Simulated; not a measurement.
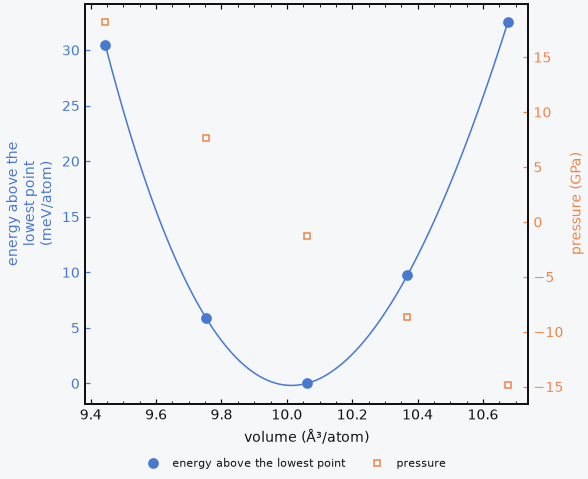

The picture above shows the energy above the lowest point and pressure against volume for Co, space group Fm-3m (No. 225) (one of a set of cubic test structures, which need not be the stable phase).

Computed with a development build: equation of state of a cubic crystal from periodic Kohn-Sham density functional theory without spin, third-order Birch-Murnaghan fit to the free energies; pressure corrected for the finite basis. Level: HSE06.

structure type fcc; atoms in cell 1; space group number 225; lattice centring face-centred primitive; k mesh 6×6×6; occupation method Fermi–Dirac; occupation width 0.1 eV; wave cutoff 900 eV; datasets hand-made PAW; density tolerance 1e-10 eV; bands 13; density cutoff ratio 4; search for lower states default; exchange singularity regularized.

### Give the fitted equation-of-state parameters.

A third-order Birch–Murnaghan fit gives V0 = 10.01 Å³/atom, B0 = 271 GPa and B′ = 4.8.

### What does the pressure do across the range?

It falls from 18.2 GPa at volume 9.44 Å³/atom to −14.9 GPa at 10.68 Å³/atom, and changes sign near 10.02 Å³/atom.

Caveats: coarse k-mesh, values are not converged in k; cubic model structure, not the ambient form; known magnet treated without spin, far from its ground state.
